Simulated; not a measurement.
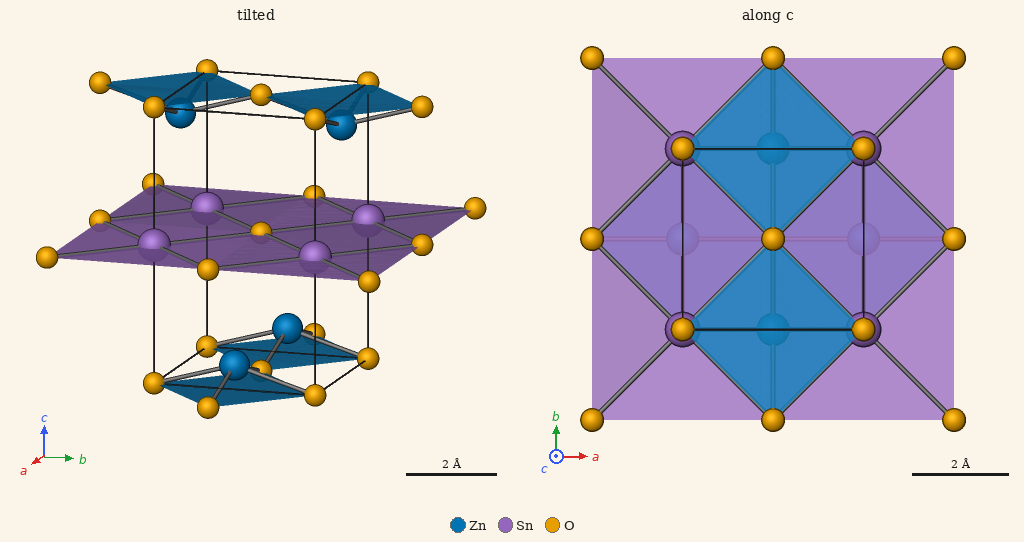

Crystal structure, polyhedral style, seen slightly off an axis and along the c axis. The outline marks the conventional unit cell. A few atoms beyond the faces are included. Cell: a = 3.80 Å, b = 3.80 Å, c = 6.36 Å, α = 90.00°, β = 90.00°, γ = 90.00°.

The model was built from a structure type filled with these elements by a generator (whether the compound takes this form wasn't checked). Earlier steps of the study, as a rule a relaxation of our own, may have changed the cell and positions, so they can lie some per cent off the listed ones. It went into a calculation with the program.

**Characterise what is shown.**

It has the composition Zn$_{2}$SnO$_{3}$. Space group: P-4m2 (No. 115). Lattice: primitive tetragonal. It has 6 atoms to the cell (2 Zn, 1 Sn, 3 O). The Zn atoms are each bonded to four O at about 2.0 Å. Around each Sn lie four O in a square planar arrangement at about 2.7 Å. O takes three kinds of site: 1b with four Zn at about 2.0 Å; 1a with four Zn at about 2.0 Å; 1c with four Sn in a square planar arrangement at about 2.7 Å. The contacts within bonding distance build ZnO and SnO layers parallel to (001).

Method: DFT PBE, scalar-relativistic, plane waves, PAW; plane-wave cutoff 420 eV, a 10×10×6 k-point grid, Gaussian smearing of 0.01 eV, no spin polarisation.

**Predict the gap.**

A semiconductor at this level, with a gap of 0.09 eV, indirect.

**What net charge does each kind of atom have (Bader)?**

Zn +1.19 e; Sn +1.13 e; O -1.20 to -1.12 e.

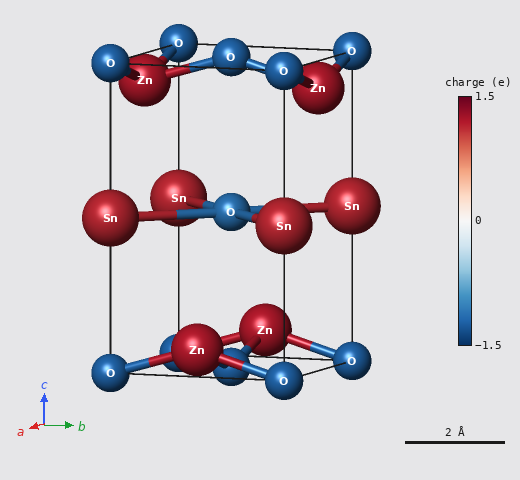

The atoms coloured by those charges. The run's cell of 6 atoms is drawn.

**Is the structure in equilibrium?**

Yes. All forces vanish to within 0.01 eV/Å. The pressure is 0.0 GPa, close to zero.

The PBE single point behind this (6 atoms in its input) took 3.2 min on one thread of Arm Neoverse V1, with a peak memory of 0.6 GiB. Command: `dft run input.yaml --threads 1 --pin off --max-ram 2560MiB --backend cpu --events-out ev --progress --plain --runs-dir out`. The host was shared, so the time is rough. The program was a development build.
